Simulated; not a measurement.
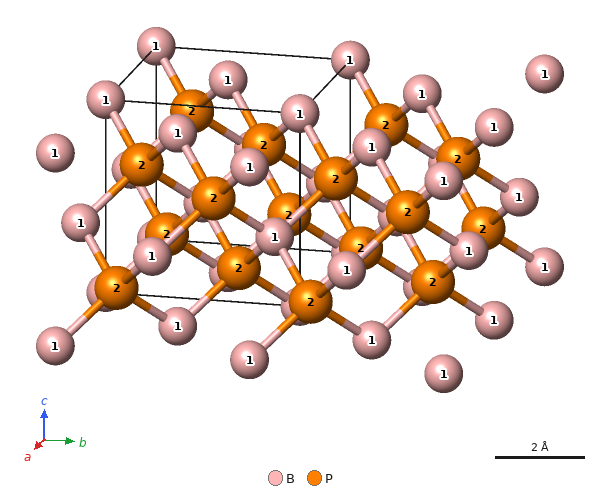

The starting point is solid BP (built on the zincblende type) at its r2SCAN-relaxed geometry. The picture is a ball-and-stick view of the conventional cell (4 times the calculation's cell), repeated 2 × 2 × 1 with one cell outlined, seen slightly off an axis. Lengths and directions refer to the drawn axes.

Level of theory: DFT, PBE, plane waves, PAW. Settings: plane-wave cutoff 420 eV; k-point mesh 10 × 10 × 10; occupations fermi dirac; smearing width 0.02 eV; no spin polarisation.

Now this is done to it. All lengths are scaled by −1.0 % (volume −3.0 %). The atoms were relaxed with r2SCAN under that strain, and this is a single point on that geometry.

### What does the calculation give for the changed structure?

It costs 8.4 meV per atom. The pressure goes from 1.3 to 6.6 GPa. All forces vanish by symmetry. Among the bonded contacts that change: B–P 1.964 → 1.945 Å. The space group stays F-43m (No. 216).

Time and hardware: of two timed runs behind this (PBE single point; inputs of 2 atoms), the shorter needed 0.66 s of wall time and the longer 0.72 s, on 2 threads of AMD EPYC 7R13 (Zen 3). The hosts were shared, and the program was a development build.
